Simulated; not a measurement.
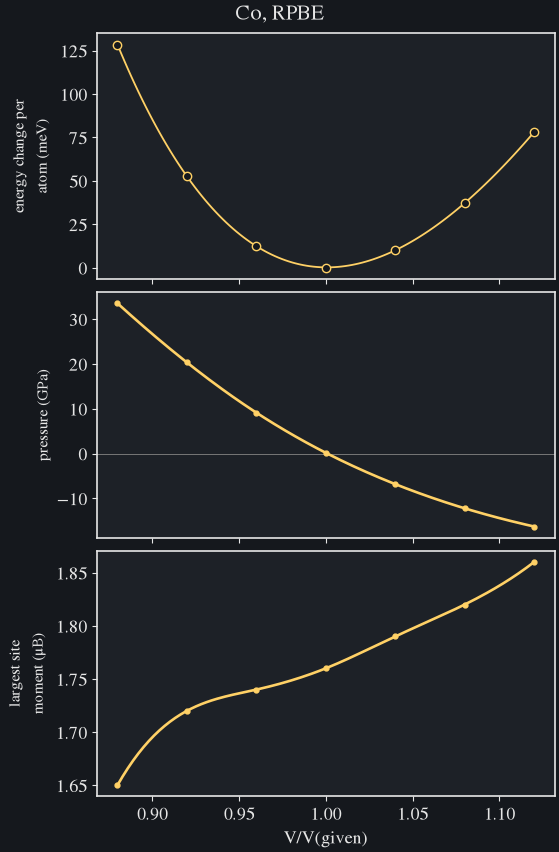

The picture above shows the energy change per atom, pressure and largest site moment against V/V(given) for Co, space group Fm-3m (No. 225).

Cell as given: a = 2.513 Å, b = 2.513 Å, c = 2.513 Å, α = 60.00°, β = 60.00°, γ = 60.00°; 1 atom.

Calculation: plane-wave DFT, scalar-relativistic PAW made under PBE with cores redone for the functional, no dispersion; the given relaxed cell is scaled uniformly, energy at zero smearing counts from the unscaled cell, pressure at the given Fermi-Dirac smearing is positive in compression. Level: RPBE, spin-polarised. The state reached is ferromagnetic.

- wave cutoff: 420 eV
- smearing width: 0.05 eV
- k mesh: 17×17×17

V(given) is 11.22 Å³/atom.

The numbers behind the figure:

| V/V(given) | energy change per atom (meV) | pressure (GPa) | largest site moment (μB) |
| --- | --- | --- | --- |
| 0.88 | 128 | 33.53 | 1.65 |
| 0.92 | 53 | 20.33 | 1.72 |
| 0.96 | 12 | 9.12 | 1.74 |
| 1.00 | 0 | 0.16 | 1.76 |
| 1.04 | 10 | −6.83 | 1.79 |
| 1.08 | 37 | −12.23 | 1.82 |
| 1.12 | 78 | −16.29 | 1.86 |

Caveats: search for a lower magnetic state is off.

Time and hardware: 7 timed runs behind this (RPBE equation of state) needed 2.2 to 3.6 s of wall time each (median 2.8 s), on 2 threads of AMD EPYC 7B13 (Zen 3). The hosts were shared, so the times are rough. The program was a development build.
